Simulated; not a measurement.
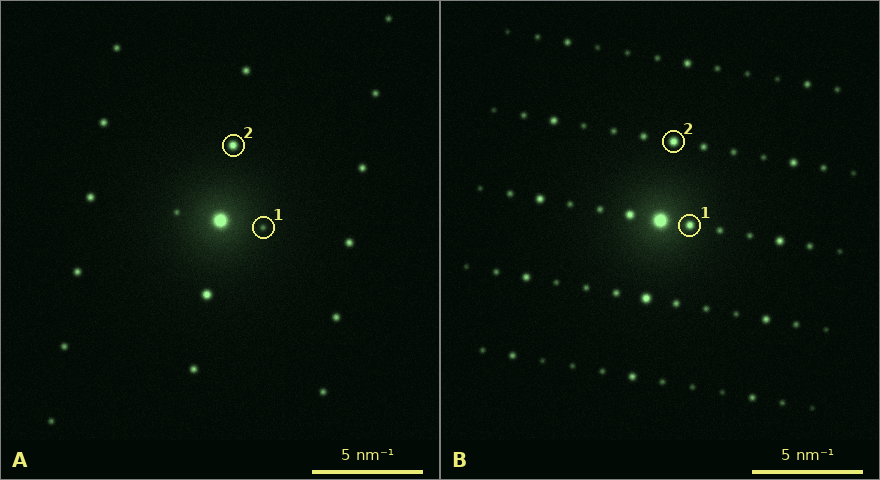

Kinematic electron diffraction patterns (300 kV, B = 0.5 Å², same scale) along [1-10] of the run's own cell, for the start and the end of one relaxation of SrBr2 with DFT PBE, scalar-relativistic, plane waves, PAW. k mesh 12×12×12. The start is a generated model structure, and the relaxation ends in the nearest stationary point of its symmetry, not necessarily the ground state. Spot 1 is -1 -1 1 and spot 2 is 0 0 -1 in both.

Start structure:

```
Sr Br
1.0
    -2.03547    2.03547    4.98191
     2.03547   -2.03547    4.98191
     2.03547    2.03547   -4.98191
Sr Br
1 2
Direct
  0.00000 0.00000 0.00000
  0.33530 0.33530 0.00000
  0.66470 0.66470 0.00000
```

Q: Which pattern belongs to the start structure, and which to the relaxed one?

A: A is the start: its cell gives d(1) = 4.982 Å, d(2) = 2.879 Å and an angle of 90.0°. B is the relaxed structure, with d(1) = 7.169 Å (+43.9 %), d(2) = 2.744 Å (-4.7 %) and 90.0°.

Q: Name reflections whose intensity changes strongly on relaxation.

A: 4 4 -4, 4 4 -3, 1 1 0 come into sight; 1 1 -1 goes from 3.1 to 60 % of the strongest spot; 3 3 -4 goes from 24 to 2.5 % of the strongest spot; 3 3 -3 goes from 34 to 4.6 % of the strongest spot.

Q: What did the relaxation do to the structure and the energy?

A: The volume changed by +30.7 % to 35.97 Å³ an atom; with the mean shift removed, the atoms moved by up to 0.64 Å relative to the cell; the space group stayed I4/mmm (No. 139); the free energy fell by 110 meV an atom. Relaxed cell: a = 7.676 Å, b = 7.676 Å, c = 7.676 Å, α = 150.72°, β = 150.72°, γ = 41.89°.

Time and hardware: the PBE cell relaxation behind this (3 atoms in its input) took 3.3 min on 2 threads of Arm Neoverse V1, with a peak memory of 0.63 GiB. Launch command: `dft run input.yaml --threads 2 --pin off --max-ram 2662MiB --backend cpu --events-out ev --progress --plain --runs-dir out`. The host was shared, and the program was a development build.
